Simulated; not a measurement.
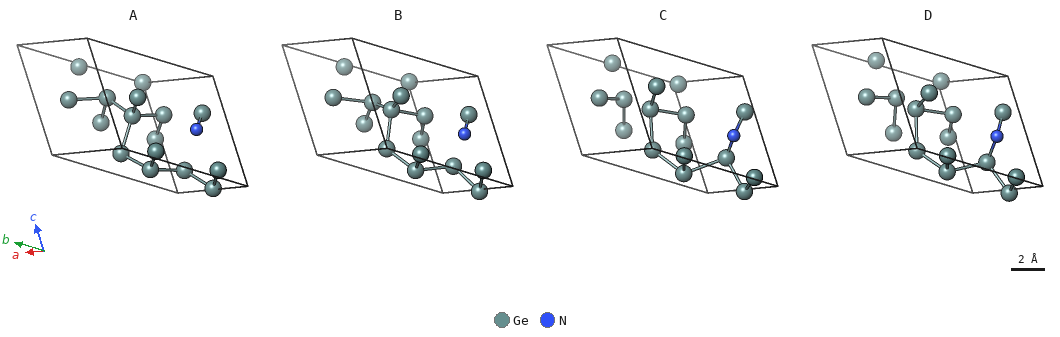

Molecular dynamics of Ge with an interstitial N (17 atoms in the cell), 240 fs long. 4 frames in shuffled order; frame A is the first. A ball-and-stick model of the reduced simulation cell, seen from a free direction. Atoms are followed out of the cell. Bonds to atoms that aren't drawn are left out. Lengths and directions refer to the drawn axes.

Method: DFT PBEsol, scalar-relativistic, plane waves, PAW. Settings: plane-wave cutoff 420 eV; k-point mesh 2 × 2 × 2; Fermi-Dirac smearing 0.05 eV; low-accuracy preset; constant energy (NVE); velocities drawn for 2400 K; time step 1.5 fs.

> Put the frames in order of time.

A, B, D, C, at 0 fs, 54 fs, 124 fs, 240 fs; the root-mean-square distance from the start grows as 0.00, 0.30, 0.58, 0.87 Å. In the second half of the run the atoms are, in the root-mean-square, this far from where they began (common drift taken out): Ge 0.76 Å, N 0.53 Å. Against the typical shortest distance between atoms in the first frame, about 2.4 Å these are large excursions, but over 240 fs one can't yet tell strong vibration from the start of diffusion.

Limits of the set-up: the cell has an odd number of electrons but was run without spin polarisation; the k-point mesh may be coarse for a cell with partly filled bands; the program's low-accuracy preset was used; the periodic images lie only 8.0 Å apart, so the values are limited by the cell's size.

PAW datasets: the set soft_1.

Time and hardware: the PBEsol dynamics run behind this (17 atoms in its input) took 21 min of wall time on 2 threads of Arm Neoverse V1, with a peak memory of 1.2 GiB. Command: `dft run input.yaml --threads 2 --pin off --max-ram 5120MiB --backend cpu --events-out ev --progress --plain --runs-dir out`. The host was shared, and the program was a development build.
